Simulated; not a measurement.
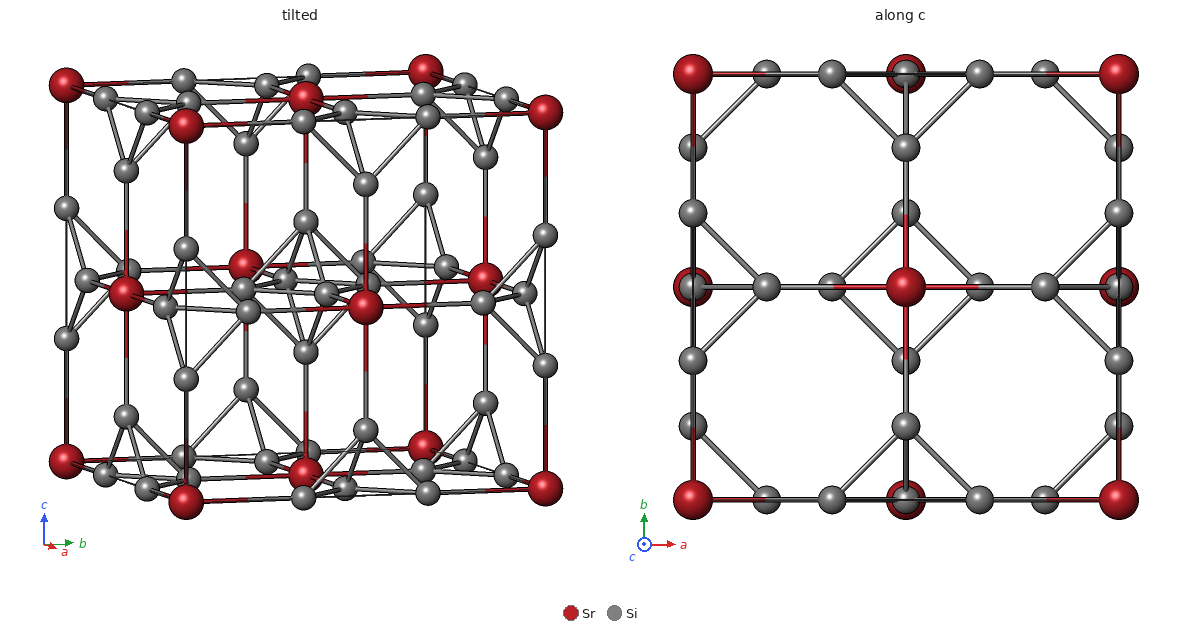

Drawn in the ball-and-stick manner and seen slightly off an axis and along the c axis. Lines trace the edges of the conventional unit cell. Cell: a = 10.03 Å, b = 10.03 Å, c = 10.03 Å, α = 90.00°, β = 90.00°, γ = 90.00°.

The initial geometry was a random cell made by a generator, so it need not be a real form of the compound. Earlier steps of the study may have refined or changed the cell and positions. A calculation with the program used it as input.

> Describe the arrangement of the atoms.

It has the composition SrSi$_{6}$. It belongs to space group Fm-3m (No. 225) and has a face-centred cubic lattice. With Z = 4, the cell contains 4 Sr, 24 Si. Each Sr has six Si in an octahedral arrangement at about 3.3 Å. Every Si atom has four Si and one Sr (about 2.5 Å to Si, 3.3 Å to Sr) as neighbours. With all bonds counted the structure is a three-dimensional framework. Leaving out the bonds to Sr, what remains is separate Si6 groups.

The calculation used DFT PBE, scalar-relativistic, plane waves, PAW, with wavefunction cutoff 420 eV, k-points about 0.18 Å⁻¹ apart, Gaussian smearing of 0.02 eV, no spin polarisation.

> How large a gap does the method give, if there is one?

A semiconductor at this level, with a gap of 1.46 eV, indirect.

> What does a Bader analysis give?

Sr +1.43 e; Si -0.24 e.

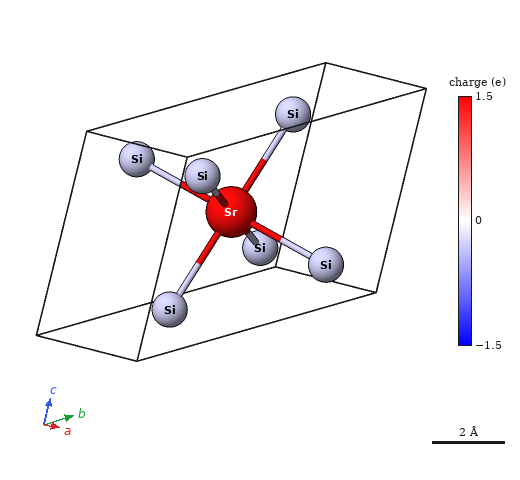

The atoms coloured by those charges. The run's cell of 7 atoms is drawn, so axes and origin can differ from the first picture.

> Do the forces and the stress vanish for this geometry?

Yes. All forces vanish to within 0.01 eV/Å. The pressure is 0.0 GPa, close to zero.

Cost: the PBE single point behind this (7 atoms in its input) took 72 s (wall time) on one thread of Arm Neoverse V1, with a peak memory of 0.64 GiB. Command: `dft run input.yaml --threads 1 --pin off --max-ram 2048MiB --backend cpu --events-out ev --progress --plain --runs-dir out`. The host was shared, and the program was a development build.
